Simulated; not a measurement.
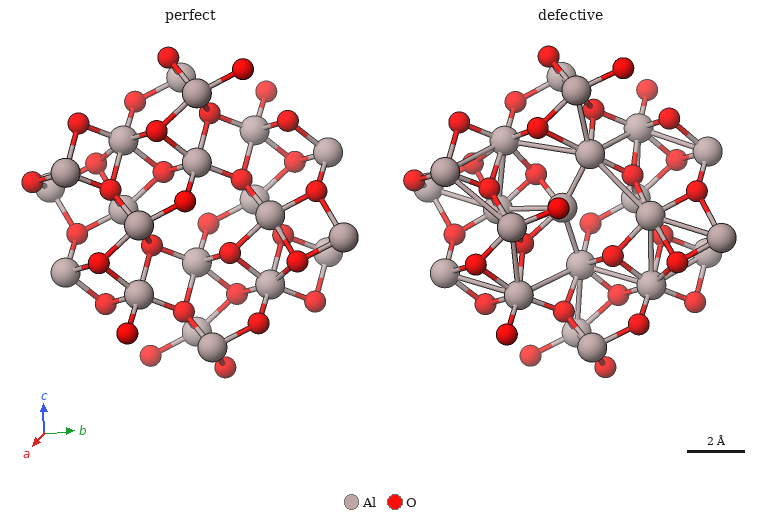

Left: perfect Al2O3. Right: the same region with one point defect, after relaxing the atoms in a supercell of 120 sites. Style: ball-and-stick. Shown: the atoms within 6.0 Å of one point, in a slice 4.2 Å thick across the line of sight, from a free direction.

The calculation used an electronic-structure code, DFT, PBEsol, PAW, plane waves. (plane-wave cutoff 420 eV; k-point mesh 1 × 1 × 1; mesh shifted by (0.25, 0.25, 0.25); collinear spin) Fermi-Dirac smearing of 0.01 eV. The axes drawn are those of the host's conventional cell.

### Which defect is it?

An extra aluminium atom is put between the host's atoms (an interstitial).

The charge state of the cell is 0.

### What does the relaxation do around it?

The Al atom starts at a place that has, in the undisturbed host, about 2 Al at 1.92 Å, 6 O at 1.92 to 2.04 Å around it and ends with 3 O at 1.87 to 1.90 Å, 1 Al at 2.21 Å. Of the host's atoms, an aluminium atom moves furthest from its site, by 0.56 Å. The Al atom itself moves about 0.51 Å from where it was put, the exact value depending on how a shift of the host is counted. The cell's net moment is 1.00 μB.

Run time: the PBEsol relaxation behind this (121 atoms in its input) took 23 s (wall time) on one NVIDIA GB200 GPU, with 8 threads of Arm Neoverse V2. The command was `dft run in.yaml --threads 8 --pin off --max-ram 118750MiB --runs-dir r --events-out ev --progress --plain --backend cuda --devices 0, --max-vram 170GiB`. The machine was shared with other jobs. The program was a development build.
